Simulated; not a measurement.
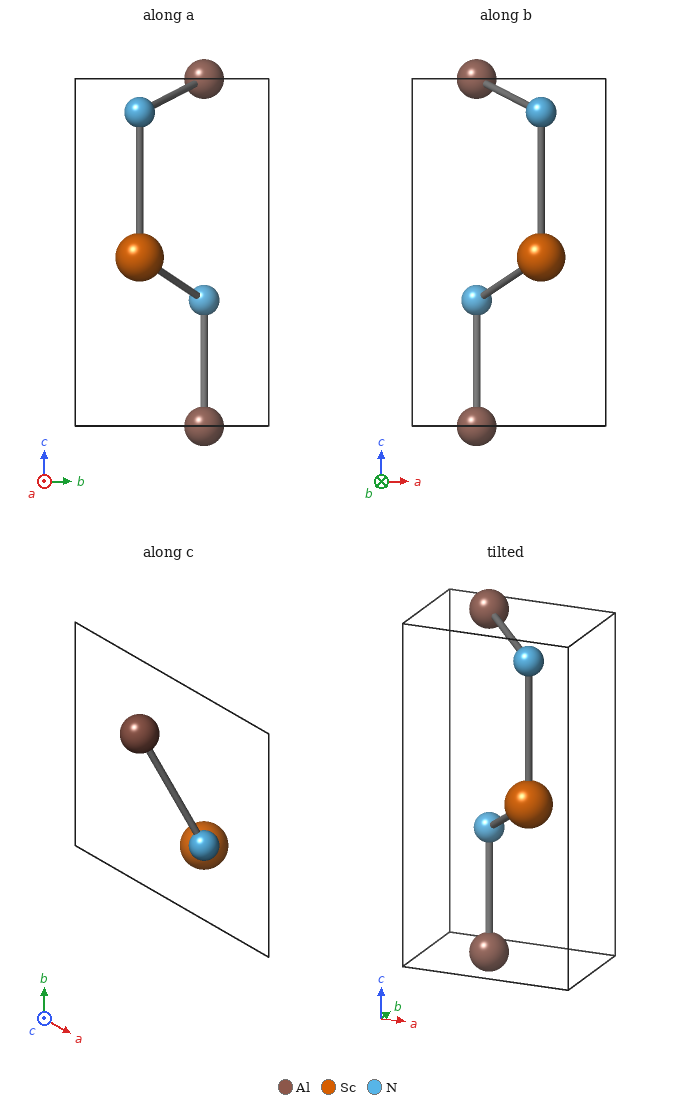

Ball-and-stick representation of a periodic structure, projected along the a axis, along the b axis, along the c axis and slightly off an axis. The lines enclose the conventional unit cell; boundary atoms appear with their images.

Lattice parameters: a = 3.3768 Å, b = 3.3768 Å, c = 5.2514 Å, α = 90.000°, β = 90.000°, γ = 120.000°.

Q: From the views, write a CIF with its space group and independent sites, with free fractional coordinates to two decimals.

A:
```cif
data_structure
_symmetry_space_group_name_H-M 'P 3 m 1'
_symmetry_Int_Tables_number 156
_cell_length_a 3.3768
_cell_length_b 3.3768
_cell_length_c 5.2514
_cell_angle_alpha 90.000
_cell_angle_beta 90.000
_cell_angle_gamma 120.000
_cell_volume 51.86
loop_
_atom_site_label
_atom_site_type_symbol
_atom_site_symmetry_multiplicity
_atom_site_Wyckoff_symbol
_atom_site_fract_x
_atom_site_fract_y
_atom_site_fract_z
_atom_site_occupancy
Al1 Al 1 b 0.3333 0.6667 0.00 1
Sc1 Sc 1 c 0.6667 0.3333 0.49 1
N1 N 1 b 0.3333 0.6667 0.36 1
N2 N 1 c 0.6667 0.3333 0.90 1
```

The cell started as a structure type filled with these elements by a generator (whether the compound takes this form wasn't checked). Earlier steps of the study may have refined or changed the cell and positions. The program was used for an electronic-structure calculation on it.

Timing: the run behind this (4 atoms in its input) took 12 min on one NVIDIA H100 GPU, with 2 threads of AMD EPYC 7R13 (Zen 3). The host was shared, and the program was a development build.
